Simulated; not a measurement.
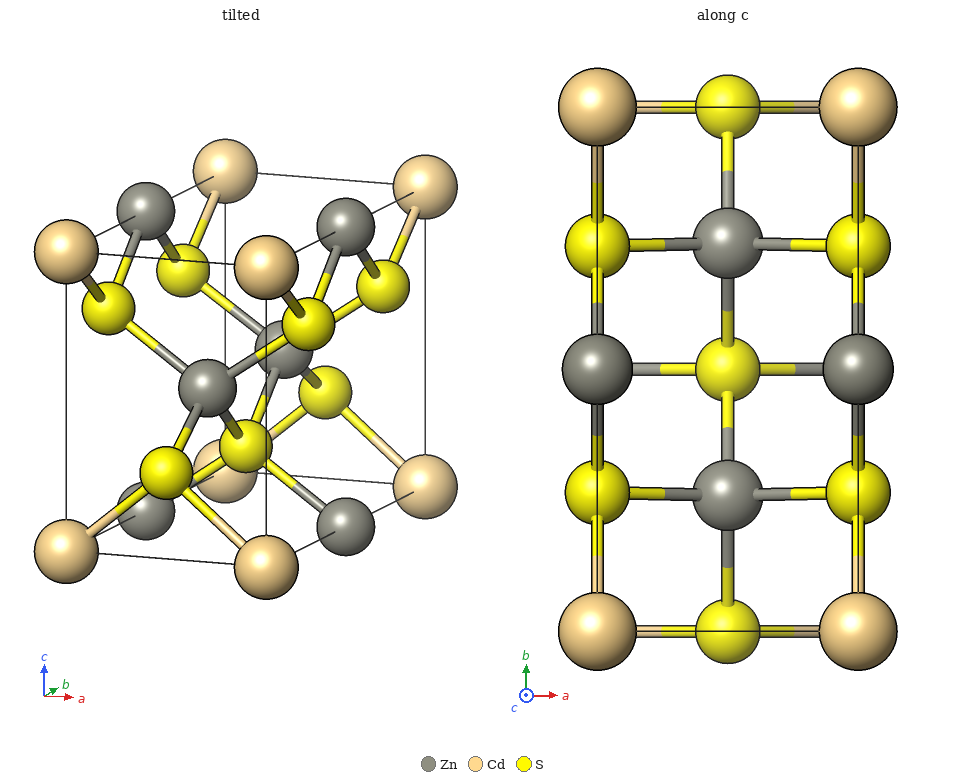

Crystal structure, ball-and-stick style, seen slightly off an axis and along the c axis. The parallelepiped is the conventional unit cell. Cell: a = 3.92 Å, b = 7.88 Å, c = 5.57 Å, α = 90.00°, β = 90.00°, γ = 90.00°.

Provenance: a structure type filled with these elements by a generator (whether the compound takes this form wasn't checked). Earlier steps of the study, as a rule a relaxation of our own, may have changed the cell and positions, so they can lie some per cent off the listed ones. The program was used for an electronic-structure calculation on it.

Caption:

Chemical formula Zn$_{3}$CdS$_{4}$. It is primitive orthorhombic, space group Pmm2 (No. 25). It has 8 atoms to the cell (3 Zn, 1 Cd, 4 S). Each Zn atom is coordinated by four S in a tetrahedral arrangement at about 2.4 Å. Cd is coordinated by four S in a tetrahedral arrangement at about 2.5 Å. S takes three kinds of site: 1c with two Zn and two Cd in a distorted tetrahedral arrangement (about 2.4 Å to Zn, 2.5 Å to Cd); 2g with three Zn and one Cd in a distorted tetrahedral arrangement (about 2.4 Å to Zn, 2.5 Å to Cd); 1d with four Zn in a tetrahedral arrangement at about 2.4 Å. The bonds build a three-dimensional framework.

The numbers come from an electronic-structure code, DFT PBE, scalar-relativistic, plane waves, PAW, using 420 eV cutoff, an 8×4×6 k-point grid, Gaussian smearing of 0.02 eV, no spin polarisation.

Metal or not?

A semiconductor at this level, with a gap of 1.64 eV, direct.

What net charge does each kind of atom have (Bader)?

Zn +0.89 e; Cd +0.85 e; S -0.88 e.

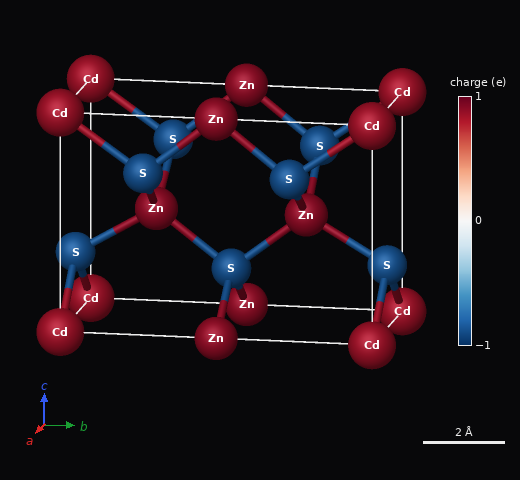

The atoms coloured by those charges. The run's cell of 8 atoms is drawn.

Do the forces and the stress vanish for this geometry?

Yes. All forces vanish to within 0.01 eV/Å. The pressure is 0.0 GPa, close to zero.

Time and hardware: the PBE single point behind this (8 atoms in its input) needed 7.4 min of wall time on one thread of Arm Neoverse V1, with a peak memory of 1.1 GiB. The command was `dft run input.yaml --threads 1 --pin off --max-ram 2560MiB --backend cpu --events-out ev --progress --plain --runs-dir out`. The host was shared, so the time is rough. The program was a development build.
